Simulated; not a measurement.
System: As2Se3, space group R-3m (No. 166), 5 atoms in the primitive cell, relaxed with r2SCAN+rVV10; a = 3.771 Å, c = 28.066 Å (hexagonal axes). Starting point: PBE, built-in PAW set, no spin polarisation, no spin-orbit coupling, 4×4×4 k mesh, 420 eV cutoff, fixed occupations. Many-body step: G0W0 with empty bands 343, screening cutoff 120 eV and frequency treatment contour deformation.

In PBE the smallest gap over these k points is 0.41 eV, with direct gaps of 0.41 eV at Γ, 1.26 eV at Z and 1.55 eV at L.

What does G0W0 give?

Over the k points that were corrected, the smallest gap goes from 0.41 eV in PBE (direct at Γ) to 0.66 eV in G0W0 (direct at Γ), a change of +0.25 eV (+62 %). Counted from the valence top, the lowest empty level moves by +0.25 eV at Γ, +0.25 eV at Z and +0.23 eV at L; over the 10 points that were corrected the shifts run from +0.18 to +0.26 eV: a spread of 0.08 eV on a mean of 0.23 eV, so one scissor shift describes this level only roughly. The top filled level also moves against the valence top, by −0.09 eV at (0.00, 0.25, −0.25). The quasiparticle weight (renormalisation factor) lies between 0.74 and 0.77 for the top filled and first empty levels.

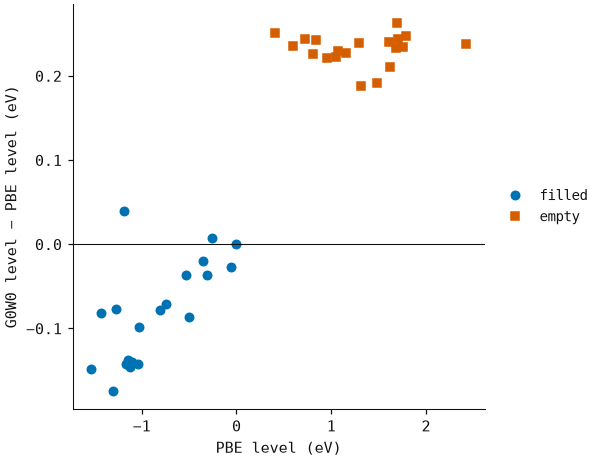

Change of each level from PBE to G0W0 against its PBE energy, both sets counted from their own valence top.

```csv
k point,PBE direct gap (eV),G0W0 direct gap (eV)
Γ,0.41,0.66
Z,1.26,1.54
L,1.55,1.84
```

The k mesh is coarse (spacing up to 0.48 Å⁻¹), so the values aren't converged. The GW screening of so narrow a gap isn't settled on this k mesh. Spin-orbit coupling is left out, which matters for Se and As. The cell was built by a generator and needn't be a form met in nature. Bands, cutoffs and mesh are finite, so these values aren't at the basis limit.
